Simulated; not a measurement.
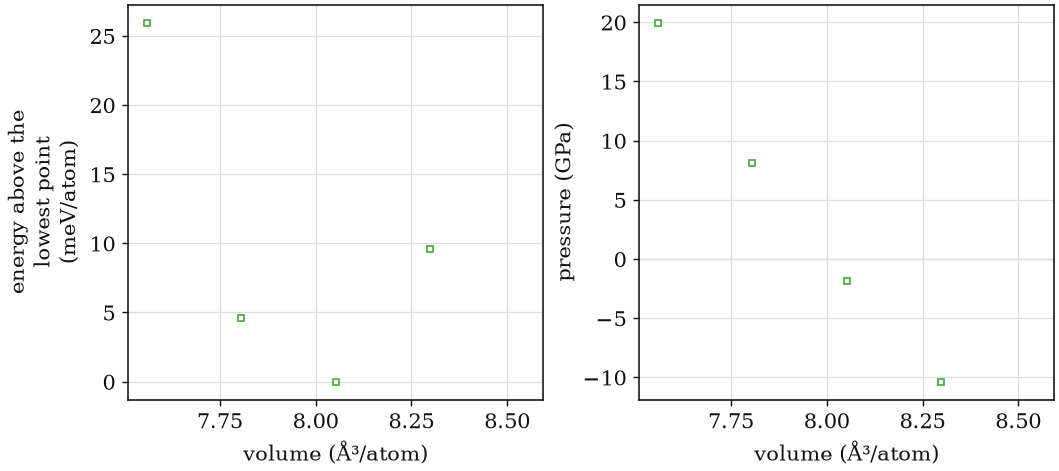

The figure shows the energy above the lowest point and pressure against volume for MnO₂, space group Fm-3m (No. 225) (one of a set of cubic test structures, which need not be the stable phase).

Calculation (development build): equation of state of a cubic crystal from periodic Kohn-Sham density functional theory without spin, third-order Birch-Murnaghan fit to the free energies; pressure of the converged LAPW basis. Level: r2SCAN.

- structure type: fluorite
- atoms in cell: 3
- space group number: 225
- lattice centring: face-centred primitive
- k mesh: 13×13×13
- occupation method: Fermi–Dirac
- occupation width: 0.1 eV
- datasets: all-electron LAPW
- density tolerance: 1e−09 eV
- bands: 23
- dirac inner shells: no
- nucleus: point
- search for lower states: default

The point at volume 8.5451 Å³/atom is left out of the plot. What does the calculation give there?

```
volume (Å³/atom)  energy above the lowest point (meV/atom)  pressure (GPa)
          8.5451                                      31.2           -17.5
```

Note: cubic model structure, not the ambient form; no spin polarisation, a magnetic state may lie lower.
